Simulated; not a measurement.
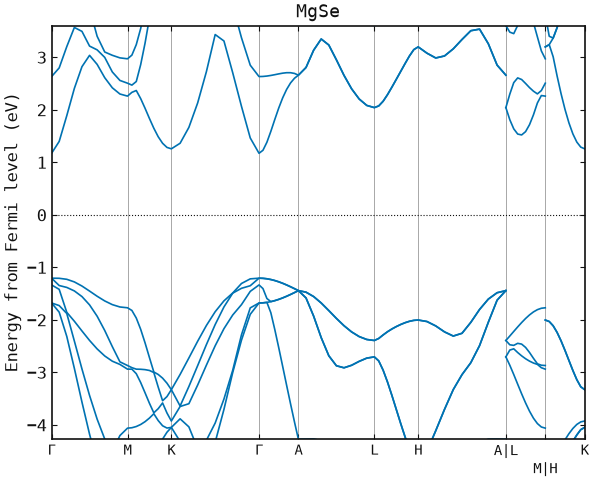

Band structure. Energies are counted from the Fermi level.

> Which Bravais lattice do the labels of the path belong to?

A hexagonal (primitive) lattice: the path Γ–M–K–Γ–A–L–H–A|L–M|H–K runs through the special points of its Brillouin zone.

Structure: MgSe, space group P6_3/mmc (No. 194), 4 atoms in the cell, NiAs type; a = 3.85 Å, b = 3.85 Å, c = 6.42 Å, α = 90.00°, β = 90.00°, γ = 120.00°.

Computed with an electronic-structure code: DFT, PBE, plane waves, PAW, no spin polarisation, 12×12×4 k mesh, 420 eV cutoff.

> Metal, semiconductor or insulator, and what is the gap?

The bands leave a gap. The gap along this path is 2.38 eV and direct: both edges lie at Γ.

> How much do the top valence band and the lowest conduction band disperse along the path?

The top valence band spans 2.1 eV and the lowest conduction band 2.4 eV.

> What are the direct gaps at A, K and Γ?

The direct gaps are 4.10 eV at A, 4.59 eV at K and 2.38 eV at Γ.

> How many bands meet at the valence-band top?

Two bands meet at the valence-band top at Γ: it is doubly degenerate (spin aside). The next level lies only 0.13 eV lower.

Cost: the PBE band structure behind this (4 atoms in its input) took 6.7 s of wall time on 2 threads of Arm Neoverse V1, with a peak memory of 0.42 GiB. Command: `dft run input.yaml --threads 2 --pin off --max-ram 2211MiB --backend cpu --events-out ev --progress --plain --runs-dir out`. The host was shared, so the time is rough. The program was a development build.
